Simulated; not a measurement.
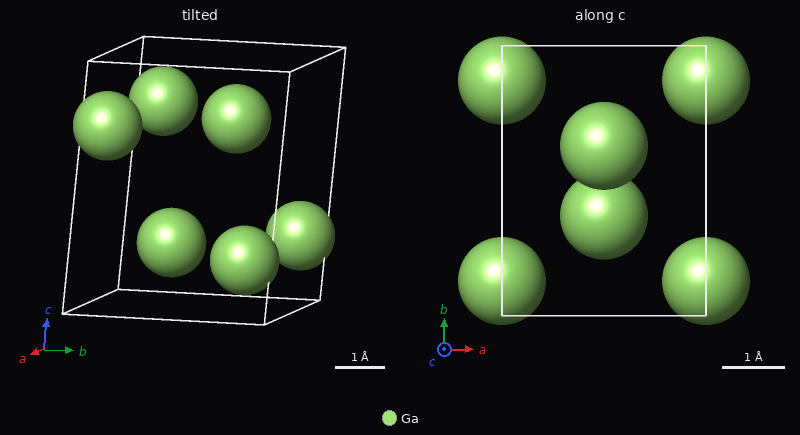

The image is a spheres-only drawing of a crystal, viewed slightly off an axis and along the c axis. The parallelepiped is the conventional unit cell.

Ga, space group C2/c (No. 15), a = 3.484 Å, b = 4.396 Å, c = 5.275 Å, α = 90.00°, β = 107.70°, γ = 90.00°. Origin of the cell: a structure type filled with this element by a generator (whether the element takes this form wasn't checked). Earlier steps of the study may have refined or changed the cell and positions. A calculation with the program used it as input.

This one geometry was computed with an electronic-structure code (DFT, plane waves, PAW) at three levels of theory: PBEsol, PBE and r2SCAN.

Which level gives the highest pressure at this volume, and what does that say about its equilibrium volume?

Answer. Highest: PBE (0.0 GPa), which points to the largest equilibrium volume. Lowest, with the smallest volume: PBEsol (-3.4 GPa). Levels within 0.5 GPa of each other can't be told apart.

How does the band gap change with the level of theory?

Answer. All levels give a metal.

Collect the results in a table.

Answer.
| level | cutoff (eV) | k-mesh of the run's cell | gap (eV) | pressure (GPa) |
| --- | --- | --- | --- | --- |
| PBEsol | 420 | 20×20×12 | metal | -3.4 |
| PBE | 420 | 20×20×12 | metal | 0.0 |
| r2SCAN | 500 | 20×20×12 | metal | -2.8 |

Gaps are taken on the k-mesh, the band path or extra points of each run.

Wall times with 2 atoms in the input: PBE single point, 2 min; PBEsol single point, 2.3 min; r2SCAN single point, 3.7 min. They ran on one thread of Arm Neoverse V1. Launch command: `dft run input.yaml --threads 1 --pin off --max-ram 2560MiB --backend cpu --events-out ev --progress --plain --runs-dir out`. This isn't a like-for-like benchmark. The hosts were shared with other jobs. The program was a development build.
